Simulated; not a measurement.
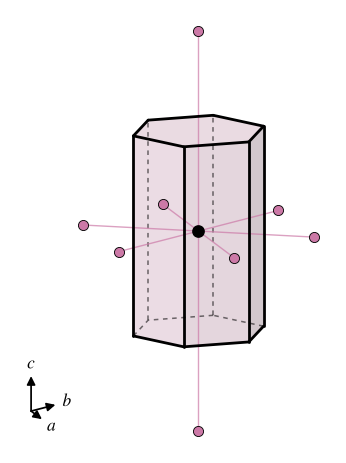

Crystal: MgO, the input geometry of an electronic-structure calculation (not necessarily at equilibrium); the starting structure was generated, so it need not be a known form of this composition. The Wigner–Seitz cell of the crystal's lattice, with lines to the lattice points that define its faces. Symmetry computed with spglib at a tolerance of 0.002 Å; standard conventional cell.

a = 2.923 Å, b = 2.923 Å, c = 5.092 Å, α = 90.00°, β = 90.00°, γ = 120.00°; space group P6₃/mmc (No. 194).

Question: Describe the polyhedron.

Answer: A hexagonal prism: 8 faces (6 with 4 edges, 2 with 6 edges), 18 edges, 12 vertices. Its volume is that of the primitive cell, 37.7 Å³.

Question: Which lattice vectors do the faces bisect?

Answer:
```tsv
example	length (Å)	faces	edges of each	area (Å²)
a + b	2.92	6	4	8.6
c	5.09	2	6	7.4
```

The run behind this (4 atoms in its input) needed 90 s of wall time on 2 threads (processor not recorded). Command: `dft run input.yaml --threads 2 --pin off --max-ram 3686MiB --backend cpu --events-out ev --progress --plain --runs-dir out`. The program was a development build.
